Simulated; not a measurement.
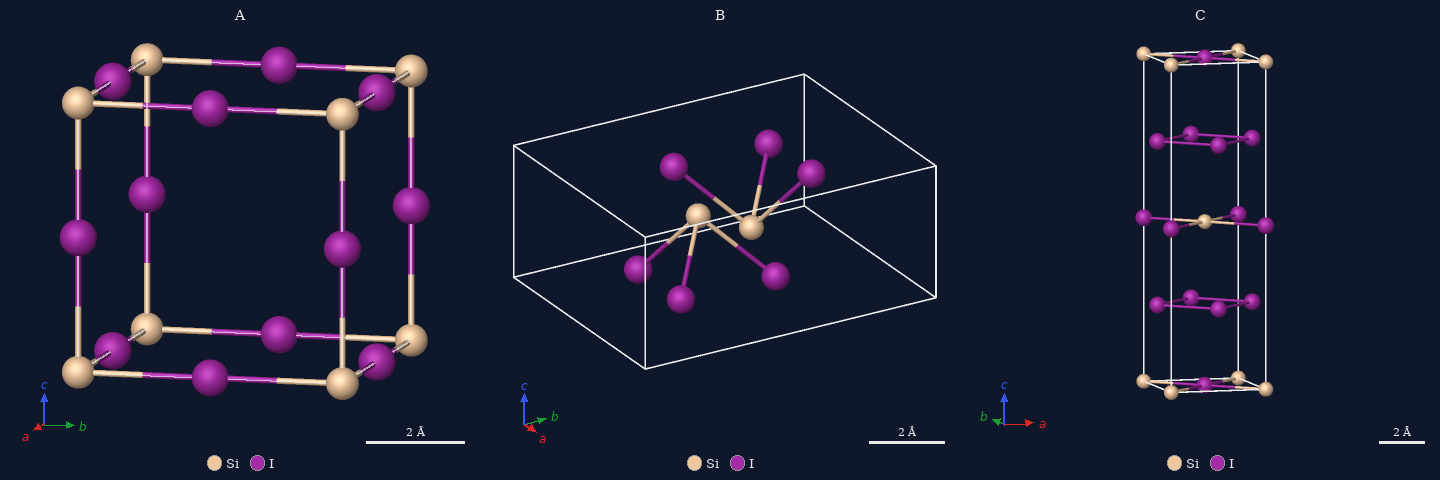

Three structures of SiI$_{3}$, each relaxed to rest (conventional cells in solid outline, small ones repeated, each panel with its own scale). Method: DFT PBE, scalar-relativistic, plane waves, PAW, without spin polarisation.

Name the structure in each panel.

Answer. A: ReO₃ type, Pm-3m; B: 8 atoms a cell on a primitive hexagonal lattice, P6_3/mmc; C: 8 atoms a cell on a body-centred tetragonal lattice, I4/mmm.

Which of these is lowest in energy, and how far above it do the others lie?

Answer. B, then A (+57 meV/atom) and C (+564 meV/atom), energies at zero smearing.

Collect the results in a table.

Answer.
| panel | structure | E − E(lowest) (meV/atom) | volume (Å³/atom) | gap (eV) |
| --- | --- | --- | --- | --- |
| B | P6_3/mmc | 0 | 52.9 | metal |
| A | Pm-3m | 57 | 44.0 | metal |
| C | I4/mmm | 564 | 37.2 | metal |

Some of these may be structure types tried for this composition rather than known phases, and the most stable form need not be among them. Gaps are taken on the k-mesh, the band path or extra points of each run.

Run times: 3 timed runs behind this (PBE cell relaxation; inputs of 4 to 8 atoms) took 1.8 to 19 min of wall time each, on one thread of Arm Neoverse N1 or Intel Xeon Platinum 8375C (Ice Lake). The hosts were shared with other jobs. The program was a development build.
